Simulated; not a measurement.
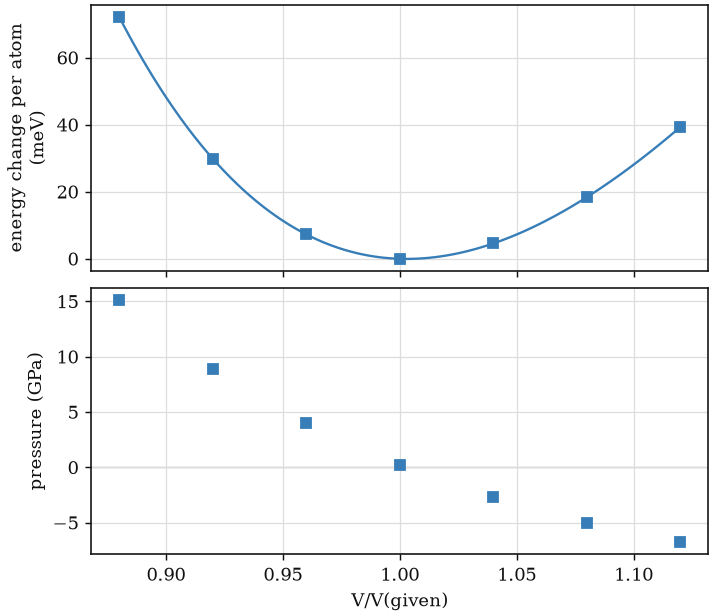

**Figure.** Energy change per atom and pressure against V/V(given) for Zn, space group Im-3m (No. 229).

V(given) is 14.30 Å³/atom.

A third-order Birch–Murnaghan fit gives V0 = 14.35 Å³/atom, B0 = 81.5 GPa and B′ = 5.3. The energy change per atom is 72.12 meV at V/V(given) 0.88 and 39.32 meV at 1.12; the lowest computed point is at V/V(given) 1.00 (0.00 meV). The pressure falls from 15.09 GPa at V/V(given) 0.88 to −6.78 GPa at 1.12, and changes sign near 1.00.

Computed with an electronic-structure code: plane-wave DFT, scalar-relativistic PAW made under PBE with cores redone for the functional, no dispersion; the given relaxed cell is scaled uniformly, energy at zero smearing counts from the unscaled cell, pressure at the given Fermi-Dirac smearing is positive in compression. Level: PBEsol, no spin polarisation.

- wave cutoff: 420 eV
- smearing width: 0.1 eV
- k mesh: 16×16×16

Cell as given: a = 2.649 Å, b = 2.649 Å, c = 2.649 Å, α = 109.47°, β = 109.47°, γ = 109.47°; 1 atom.

One of the inputs:
```
crystal:
  lattice:
    - [-1.5085467994, 1.5085467994, 1.5085467994]
    - [1.5085467994, -1.5085467994, 1.5085467994]
    - [1.5085467994, 1.5085467994, -1.5085467994]
  atoms:
    - { symbol: Zn, position: [0.0, 0.0, 0.0] }
hamiltonian:
  xc: pbesol
  pseudopotentials:
    kind: paw
    paw:
      Zn: "pseudopotentials/Zn.paw"
basis:
  ecutwfc: 420
  fft_grid_basis: typed
kpoints:
  mp_grid: { grid: [16, 16, 16], shift: [0, 0, 0] }
magnetization:
  spin_polarized: false
scf:
  occupations: { method: fermi_dirac, width: 0.1 }
  lower_state_search: "off"
output:
  stress: true
```

Time and hardware: 7 timed runs behind this (PBEsol equation of state) needed 0.62 to 0.89 s of wall time each (median 0.67 s), on 2 threads (processor not recorded). The program was a development build.
